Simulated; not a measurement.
# Band-structure calculation of SiC

System: SiC (P6₃mc, 4 atoms in the cell).
Method: DFT, r2SCAN, plane waves, PAW, no spin polarisation.

The structure was built on a prototype by a generator. The geometry comes from this level: r2SCAN (a point of a series of strains). It belongs to a series of runs on one base structure; here: epitaxial_xy strain -3.0%. Figures and captions count atoms from 1; the log counts them from 0 in places.

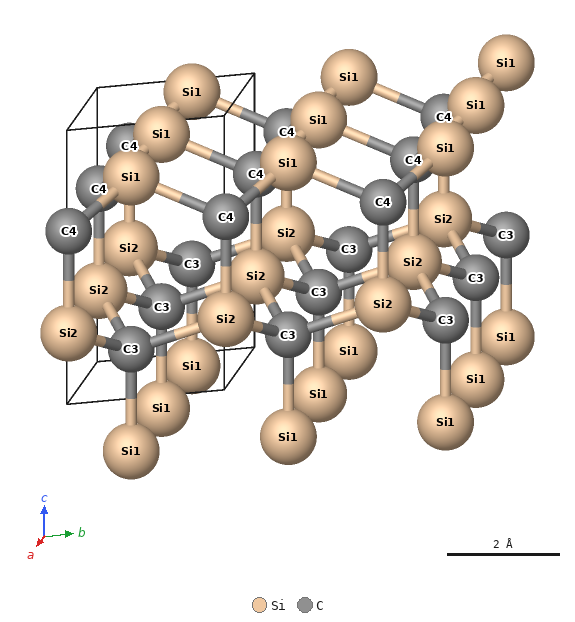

Figure 1. The structure (ball-and-stick view of the cell of the calculation, repeated 3 × 3 × 1, seen slightly off an axis; atoms are numbered from 1 in the order of the input). Near neighbours in the crystal (not all of them lie inside the picture): Si has 4 C at 1.84 to 1.89 Å; C has 4 Si at 1.84 to 1.89 Å.

**Input**
```yaml
crystal:
  lattice:
    - [2.983095552, 0.0, 0.0]
    - [-1.491547776, 2.58343653, 0.0]
    - [0.0, 0.0, 5.0762051791]
  atoms:
    - { symbol: Si, position: [0.3333333333, 0.6666666667, 0.0016304307] }
    - { symbol: Si, position: [0.6666666667, 0.3333333333, 0.5016304307] }
    - { symbol: C, position: [0.3333333333, 0.6666666667, 0.3733695693] }
    - { symbol: C, position: [0.6666666667, 0.3333333333, 0.8733695693] }
kpoints:
  mp_grid: { grid: [12, 12, 6] }
  band_path:
    path:
      - [0.0, 0.0, 0.0]
      - [0.5, 0.0, 0.0]
      - [0.3333333333, 0.3333333333, 0.0]
      - [0.0, 0.0, 0.5]
      - [0.5, 0.0, 0.5]
      - [0.3333333333, 0.3333333333, 0.5]
    npoints: 1
hamiltonian:
  xc: r2scan
scf:
  occupations: { method: fixed }
  n_extra_bands: 5
output:
  forces: true
  stress: true
  eigenvalues: true
  write_density: true
  write_potential: true
  elf: true
  volumetric_format: npy
```

Machine: 2 threads of AMD EPYC (Zen 3), 144 GiB of memory available, shared host.

Launch command:
```bash
dft run input.yaml --threads 2 --pin off --max-ram 20275MiB --backend cpu --events-out ev --progress --plain --runs-dir out
```

**What the program printed**
```
scf.n_extra_bands = 5 over 8 filled bands (N_el = 16.0): the run solves 13 bands
Engine: dft, x86_64-unknown-linux-gnu
Pseudopotentials: kind: paw
Pseudopotential: Si, paw, valence charge 4, recommended cutoff 500 eV (meta_gga), Si.paw
Pseudopotential: C, paw, valence charge 4, recommended cutoff 500 eV (meta_gga), C.paw
Functional definition: r2SCAN
  parameter k0 = 0.174
  parameter k1 = 0.065
  parameter a1 = 4.9479
  exchange = r2scan_x(k0 = k0, k1 = k1, a1 = a1)
  correlation = r2scan_c
Crystal: 4 atoms, lattice volume = 39.120 Å³
Basis set: ecut = 500 eV, 1015 PW (Γ), exchange–correlation on 96×96×160 points (64 copies of the dense FFT grid, shifted against one another)
Bands: 13, of which v1, the nominal top of the filled ones, is band 8 counted from 1 (7 counted from 0)
Symmetry: 12 space group operations
Space group: P63mc (ITA 186), of the structure as read, at distance tolerance 3.4e-5 Å
k-points: 76 of 864 (time reversal used)
Non-local potential: Si, projectors of the file, l = 0: 2, l = 1: 2, l = 2: 2
Non-local potential: C, projectors of the file, l = 0: 2, l = 1: 2, l = 2: 1
PAW form: soft (Blöchl's): semilocal exchange-correlation on the pseudo side does not see the compensation charge
PAW frozen core: Si, regenerated for the run's functional (the file was generated under x = pbe(κ = 0.804, μ = 0.2195149727645171), c = pbe(β = 0.06672455060314922))
PAW frozen core: C, regenerated for the run's functional (the file was generated under x = pbe(κ = 0.804, μ = 0.2195149727645171), c = pbe(β = 0.06672455060314922))
PAW one-centre angular grid: Si, 302 points (default); XC on 160 Gauss nodes
PAW one-centre angular grid: C, 302 points (default); XC on 239 of its mesh's 2573 points in the sphere
Initial density: superposition of atomic densities (neutral atoms: chi_scale 0, normalization atom), corrected by the library's trained network
Initial wavefunctions: pseudopotential atomic-orbital guess
Functional: x = r2scan, c = r2scan; τ floored in thin density (d = 2e-4 eV/Å³)
SCF iter   1: F=—  HF=-1782.393648 eV  |F-HF|=—  |Δ(HF+E_count)|=         —  Δρ=6.07e-3  dr2=9.83e-3  dr2_τ=4.57e-1  ethr=1.77e-3  ⟨swp⟩=4.3  Hψ=5512  notcnv=0  defer=222
preconditioner: auto → none  [insulator: Δε(μ)=2.225 eV  Ē_g=13.781 eV  n_scr=2 (ndim 8)  ℏωp=23.7 eV  f_vac=0.000  ε∞_Penn≈4.0]
SCF iter   2: F=—  HF=-1782.494965 eV  |F-HF|=—  |Δ(HF+E_count)|=   1.01e-1  Δρ=4.21e-3  dr2=3.61e-3  dr2_τ=7.61e-5  ethr=6.14e-5  ⟨swp⟩=3.0  Hψ=2479  notcnv=0  defer=226
SCF iter   3: F=—  HF=-1782.494998 eV  |F-HF|=—  |Δ(HF+E_count)|=   3.34e-5  Δρ=9.51e-4  dr2=2.83e-4  dr2_τ=1.31e-5  ethr=2.25e-5  ⟨swp⟩=2.5  Hψ=1594  notcnv=0  defer=226
SCF iter   4: F=—  HF=-1782.495066 eV  |F-HF|=—  |Δ(HF+E_count)|=   6.77e-5  Δρ=1.03e-4  dr2=2.51e-6  dr2_τ=7.29e-7  ethr=1.77e-6  ⟨swp⟩=2.0  Hψ=1610  notcnv=0  defer=225
SCF iter   5: F=—  HF=-1782.495064 eV  |F-HF|=—  |Δ(HF+E_count)|=   1.72e-6  Δρ=5.33e-5  dr2=8.82e-7  dr2_τ=3.15e-8  ethr=1.57e-8  ⟨swp⟩=2.0  Hψ=1516  notcnv=0  defer=76
SCF iter   6: F=—  HF=-1782.495064 eV  |F-HF|=—  |Δ(HF+E_count)|=   1.54e-7  Δρ=1.92e-5  dr2=1.07e-7  dr2_τ=1.04e-9  ethr=5.51e-9  ⟨swp⟩=2.0  Hψ=1520  notcnv=0  defer=76
SCF iter   7: F=-1782.495064 eV  HF=-1782.495064 eV  |F-HF|=2.38e-10  |Δ(HF+E_count)|=   1.55e-8  Δρ=4.47e-6  dr2=5.88e-9  dr2_τ=5.33e-11  ethr=6.25e-10  ⟨swp⟩=12.9  Hψ=7599  notcnv=0
SCF 1 converged in 7 iterations: F = -1782.495064 eV  dr2 = 5.88e-9
  greatest PAW one-centre occupation: 0.667 electrons in one spin orbital (limit 2), on the C atom at site 3 (counted from 0), in its partial waves of l = 0
```

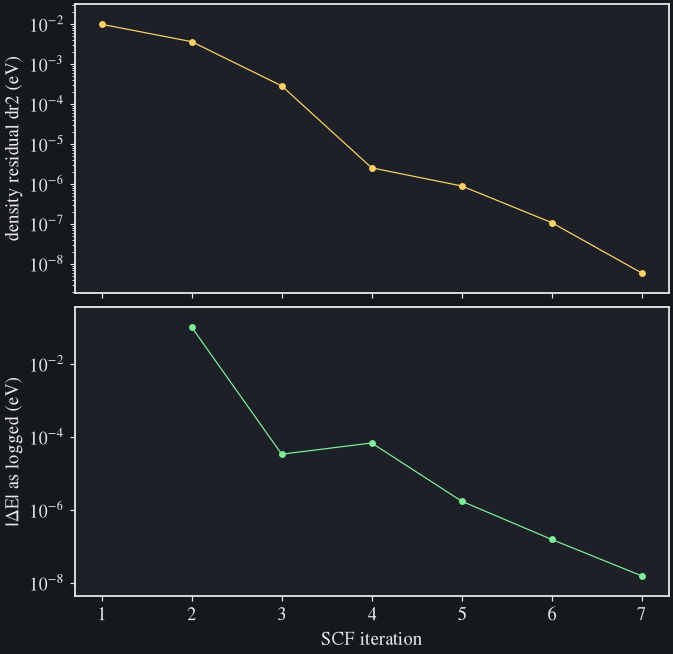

Figure 2. Convergence of the self-consistent field: density residual dr2 and size of the energy change against the SCF iteration. The residual falls at every step.

```
NSCF: frozen V_eff on 6 k-points
SCF converged after 7 iterations
Free energy (F): -1782.495064 eV
Harris-Foulkes:  -1782.495064 eV  (|F-HF|=2.38e-10)
Internal energy: -1782.495064 eV  (E = F + TS)
E sigma→0 (E₀):  -1782.495064 eV
Fermi energy:    10.365486 eV
--- Per-component energies (eV) ---
  E_band       = 60.202006
  E_kinetic    = 278.479578
  E_local      = -202.114845  (includes V_loc(G=0)·N_el)
  E_nonlocal   = 102.320066
  E_hartree    = 64.692826
  E_xc         = -204.883872
  E_vxc        = -240.258908  (∫ρ·V_xc dr)
  E_paw        = -1241.106626  (= ΣΔE_a)
  E_vpaw       = -18.857174  (= ΣTr[D̂ρ^β])
  E_aug_tail   = 0.000018  (compensation charges beyond the density's cutoff)
  E_vtau       = 11.246880  (kinetic-family band-sum trace: ∫τ·v_τ [+ j·A + Jᵃ·Aᵃ] dr)
  E_ewald      = -579.679795
  E_core_change = -0.202413  (= ΣΔE_core)
  E_smearing   = -0.000000  (= −TS)
  E_closure    = 0.000000  (closes the sum)
  Σ components = -1782.495064   (vs F -1782.495064, Δ=0.00e0)
--- Forces (eV/Å), atoms counted from 1 ---
  atom   1  Si    -0.00000000    -0.00000000     0.00079991
  atom   2  Si     0.00000000     0.00000000     0.00079991
  atom   3  C     -0.00000000    -0.00000000    -0.00080418
  atom   4  C      0.00000000     0.00000000    -0.00080418
  max |Σ_I F_I| component: 8.54e-6 eV/Å
--- Stress (GPa, compression-positive) ---
       21.447274       0.000000       0.000000
        0.000000      21.447274      -0.000000
        0.000000       0.000000       0.002491
  P = ⅓ Tr σ = 14.2990 GPa (142.990 kbar)
--- Band table (eV; the first three rows and the last of 76) ---
  k-point 0: bands = ["-6.5693", "-3.0051", "0.7909", "9.1266", "9.1266", "9.8263", "10.3655", "10.3655", "16.7352", "16.7535", "18.1349", "18.1349", "19.2985"]
  k-point 1: bands = ["-6.4305", "-3.5218", "1.5412", "9.0071", "9.1993", "9.1993", "10.2706", "10.2706", "16.8492", "17.3966", "18.1698", "18.1698", "19.0840"]
  k-point 2: bands = ["-6.0185", "-4.4709", "3.1776", "7.2048", "9.4045", "9.4045", "10.0211", "10.0211", "17.1798", "18.1553", "18.3522", "18.3522", "19.1369"]
  k-point 75: bands = ["-1.3628", "-1.3628", "2.1816", "2.1816", "4.1264", "4.1264", "8.1746", "8.1746", "15.8220", "15.8220", "16.5419", "16.5419", "22.5625"]
```

**File bands.tsv**
```
# k_distance	band_0	band_1	band_2	band_3	band_4	band_5	band_6	band_7	band_8	band_9	band_10	band_11	band_12
# fermi_ev = 10.365486
# lock_threshold_ev = 1e-6
# [0, 0, 0] at k_distance = 0.000000
# [0.5, 0, 0] at k_distance = 1.216052
# [0.3333333333, 0.3333333333, 0] at k_distance = 1.918140
# [0, 0, 0.5] at k_distance = 3.452652
# [0.5, 0, 0.5] at k_distance = 4.668704
# [0.3333333333, 0.3333333333, 0.5] at k_distance = 5.370792
# levels_relative_to = fermi_ev
# free_energy_ev = -1782.495064
# largest_residual_norms_ev = 6.553e-4 8.015e-4 7.376e-4 7.721e-4 9.298e-4 1.066e-3 7.495e-4 3.949e-4 1.071e-3 2.069e-3 1.147e-3 1.229e-3 2.404e-3
0.000000	-16.934826	-13.370581	-9.574562	-1.238840	-1.238840	-0.539225	0.000000	0.000000	6.369731	6.388017	7.769375	7.769375	8.933042
1.216052	-13.230924	-11.772209	-8.445728	-6.980818	-5.951255	-3.685200	-3.470618	-1.374058	3.514194	4.300398	7.829302	7.850948	10.453643
1.918140	-11.982148	-11.982148	-7.347594	-6.735749	-6.735749	-4.452836	-4.452836	-4.451234	2.250307	9.034869	9.473792	9.473792	10.935691
3.452652	-15.715732	-15.715732	-5.214885	-5.214885	-0.663739	-0.663739	-0.663739	-0.663739	7.316763	7.316763	8.405597	8.405597	8.405597
4.668704	-12.384877	-12.384877	-8.900392	-8.900392	-2.834277	-2.834277	-2.595281	-2.595281	3.557460	3.557460	5.876458	5.876458	11.239143
5.370792	-11.728253	-11.728253	-8.183837	-8.183837	-6.239134	-6.239134	-2.190846	-2.190846	5.456512	5.456512	6.176463	6.176463	12.197026
```

**File rho_z.tsv**
```
# z_ang	rho[e/angstrom^3]
# format = dft-planar-average/11
# lattice	2.983095552	0.000000000	0.000000000
# lattice	-1.491547776	2.583436530	0.000000000
# lattice	0.000000000	0.000000000	5.076205179
# sites	4
# site	14	0.000000000	1.722291020	0.008276401
# site	14	1.491547776	0.861145510	2.546378990
# site	6	0.000000000	1.722291020	1.895300541
# site	6	1.491547776	0.861145510	4.433403131
0.000000	4.344565e-1
0.126905	3.539860e-1
0.253810	2.912923e-1
0.380715	2.497656e-1
0.507621	2.272473e-1
0.634526	2.184878e-1
0.761431	2.189098e-1
0.888336	2.274671e-1
1.015241	2.464591e-1
1.142146	2.792813e-1
1.269051	3.278139e-1
1.395956	3.905525e-1
1.522862	4.622175e-1
1.649767	5.354165e-1
1.776672	6.025192e-1
1.903577	6.537564e-1
2.030482	6.758268e-1
2.157387	6.585010e-1
2.284292	6.031874e-1
2.411197	5.227157e-1
2.538103	4.344565e-1
2.665008	3.539860e-1
2.791913	2.912923e-1
2.918818	2.497656e-1
3.045723	2.272473e-1
3.172628	2.184878e-1
3.299533	2.189098e-1
3.426438	2.274671e-1
3.553344	2.464591e-1
3.680249	2.792813e-1
3.807154	3.278139e-1
3.934059	3.905525e-1
4.060964	4.622175e-1
4.187869	5.354165e-1
4.314774	6.025192e-1
4.441680	6.537564e-1
4.568585	6.758268e-1
4.695490	6.585010e-1
4.822395	6.031874e-1
4.949300	5.227157e-1
```

**File v_z.tsv**
```
# z_ang	v_es[eV]	v_tot[eV]
# format = dft-planar-average/11
# xc	r2scan
# density_cutoff_ev	2000
# datasets	Si=:simpson_from_first_knot:soft:shift=0	C=:simpson_from_first_knot:soft:shift=0
# lattice	2.983095552	0.000000000	0.000000000
# lattice	-1.491547776	2.583436530	0.000000000
# lattice	0.000000000	0.000000000	5.076205179
# sites	4
# site	14	0.000000000	1.722291020	0.008276401
# site	14	1.491547776	0.861145510	2.546378990
# site	6	0.000000000	1.722291020	1.895300541
# site	6	1.491547776	0.861145510	4.433403131
0.000000	-4.547667e0	-1.846534e1
0.126905	-3.525150e0	-1.661742e1
0.253810	-1.978289e0	-1.408744e1
0.380715	1.862158e-1	-1.090833e1
0.507621	2.821942e0	-7.290238e0
0.634526	5.622209e0	-3.958648e0
0.761431	8.095568e0	-1.491013e0
0.888336	9.804039e0	2.593612e-1
1.015241	1.072936e1	1.020632e0
1.142146	1.095371e1	8.110734e-1
1.269051	1.026142e1	-4.975673e-1
1.395956	8.435018e0	-3.096791e0
1.522862	5.742148e0	-6.638179e0
1.649767	2.728119e0	-1.036053e1
1.776672	-2.714407e-1	-1.394637e1
1.903577	-2.953246e0	-1.715297e1
2.030482	-4.849045e0	-1.945056e1
2.157387	-5.773347e0	-2.067085e1
2.284292	-5.861595e0	-2.081645e1
2.411197	-5.348179e0	-1.998044e1
2.538103	-4.547667e0	-1.846534e1
2.665008	-3.525150e0	-1.661742e1
2.791913	-1.978289e0	-1.408744e1
2.918818	1.862158e-1	-1.090833e1
3.045723	2.821942e0	-7.290238e0
3.172628	5.622209e0	-3.958648e0
3.299533	8.095568e0	-1.491013e0
3.426438	9.804039e0	2.593612e-1
3.553344	1.072936e1	1.020632e0
3.680249	1.095371e1	8.110734e-1
3.807154	1.026142e1	-4.975673e-1
3.934059	8.435018e0	-3.096791e0
4.060964	5.742148e0	-6.638179e0
4.187869	2.728119e0	-1.036053e1
4.314774	-2.714407e-1	-1.394637e1
4.441680	-2.953246e0	-1.715297e1
4.568585	-4.849045e0	-1.945056e1
4.695490	-5.773347e0	-2.067085e1
4.822395	-5.861595e0	-2.081645e1
4.949300	-5.348179e0	-1.998044e1
```

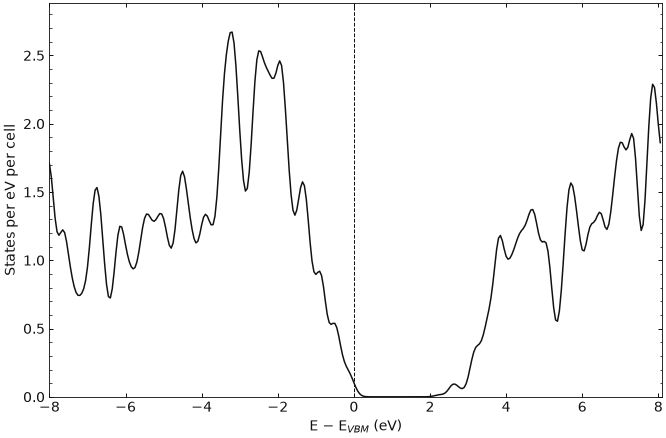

Figure 3. Density of states (the curve is built from the levels of the k mesh with Gaussians 0.3 eV wide, which also blur the band edges), with energies from the valence-band top. There is a gap of 2.25 eV on the k-point mesh. Small ripples come from the finite k-point mesh.

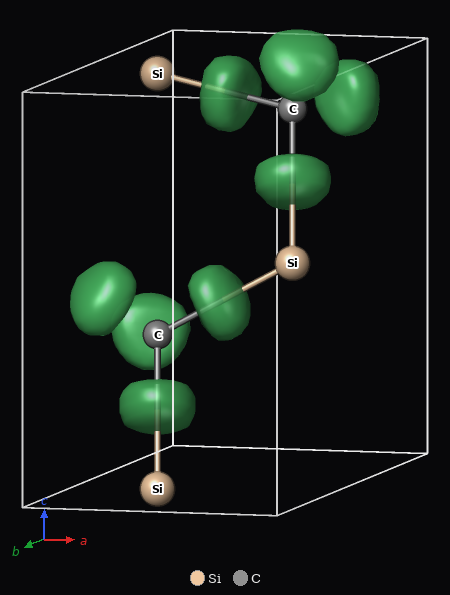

Figure 4. Isosurface of the ELF at 0.85 (green), seen at an oblique angle. Core shells and regions of very low density are left out. Sticks mark near contacts. The outline is the cell set on symmetry axes. Along the contacts the grid gives the following. Si–C (1.84 Å): the ELF peaks at about 0.95 between the atoms (localised, shared-pair bonding). The plotted fields are those of the smooth pseudo-waves, so they aren't physical inside the PAW spheres.

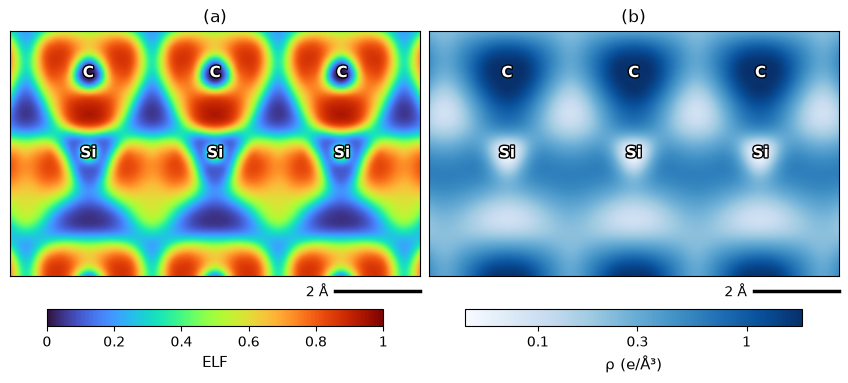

Figure 5. (a) electron localisation function; (b) valence electron density on the (100) plane of the conventional cell. Si–C (1.89 Å): ρ is about 0.89 e/Å³ halfway; the ELF peaks at about 0.95 between the atoms, which marks a covalent bond. Away from the nuclei the density in this plane falls to 0.09 e/Å³ at its lowest.

**Summary**

| quantity | value |
| --- | --- |
| outcome | converged |
| space group (tolerance 0.01 Å) | P6₃mc (186) |
| electrons treated | 16 |
| free energy | −1782.4951 eV |
| Fermi energy | 10.365 eV |
| gap on the k-point mesh | 2.25 eV |
| pressure | 14.30 GPa |
| largest force (length of the vector) | 0.001 eV/Å |
| wall time | 3.6 s (CPU time 6.9 s) |
| peak memory | 0.67 GiB |
